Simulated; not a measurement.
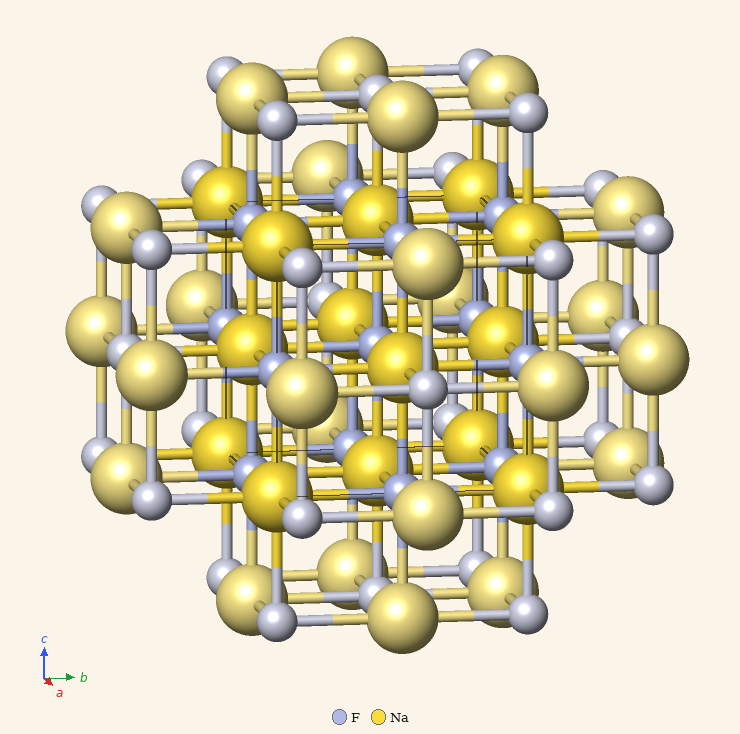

The crystal in a ball-and-stick representation, seen slightly off an axis. One drawn cell (a repeat of the simulation cell) is framed, with atoms on its boundary repeated. Outside the box, the atoms bonded to those within are drawn, in fainter colours.

NaF, a = 4.595 Å, b = 4.595 Å, c = 4.594 Å, α = 90.00°, β = 90.00°, γ = 88.57°. Strictly the space group is Immm (No. 71, within 0.01 Å). It is a distorted form of a face-centred cubic structure, space group Fm-3m (No. 225) within 0.25 Å: rock salt (NaCl type). Starting structure: a structure type filled with these elements by a generator (whether the compound takes this form wasn't checked). The cell was then strained or its atoms displaced on purpose. It was run through an electronic-structure code as a DFT input.

This one geometry was computed with an electronic-structure code (DFT, plane waves, PAW) at three levels of theory: r2SCAN, HSE06 and PBE. It was relaxed with r2SCAN and then strained.

Question: Which level gives the highest pressure at this volume, and what does that say about its equilibrium volume?

Answer: Highest: PBE (3.6 GPa), which points to the largest equilibrium volume. Lowest, with the smallest volume: r2SCAN (0.0 GPa). Levels within 0.5 GPa of each other can't be told apart.

Question: How does the band gap change with the level of theory?

Answer: PBE: a gap of 6.42 eV, direct; r2SCAN: a gap of 7.24 eV, direct; HSE06: a gap of 8.60 eV, direct.

Question: Collect the results in a table.

Answer:
| level | cutoff (eV) | k-mesh of the run's cell | gap (eV) | pressure (GPa) |
| --- | --- | --- | --- | --- |
| r2SCAN | 500 | 10×10×10 | 7.24 | 0.0 |
| HSE06 | 420 | 6×6×6 | 8.60 | 1.5 |
| PBE | 420 | 10×10×10 | 6.42 | 3.6 |

Gaps are taken on the k-mesh, the band path or extra points of each run.

Wall times with 2 atoms in the input: PBE single point, 2 s; r2SCAN single point, 4.4 s; HSE06 single point, 25 s. They ran on 2 threads of Arm Neoverse V1. Launch command: `dft run input.yaml --threads 2 --pin off --max-ram 2211MiB --backend cpu --events-out ev --progress --plain --runs-dir out`. Each time covers all that its run computed. The hosts were shared with other jobs. The program was a development build.
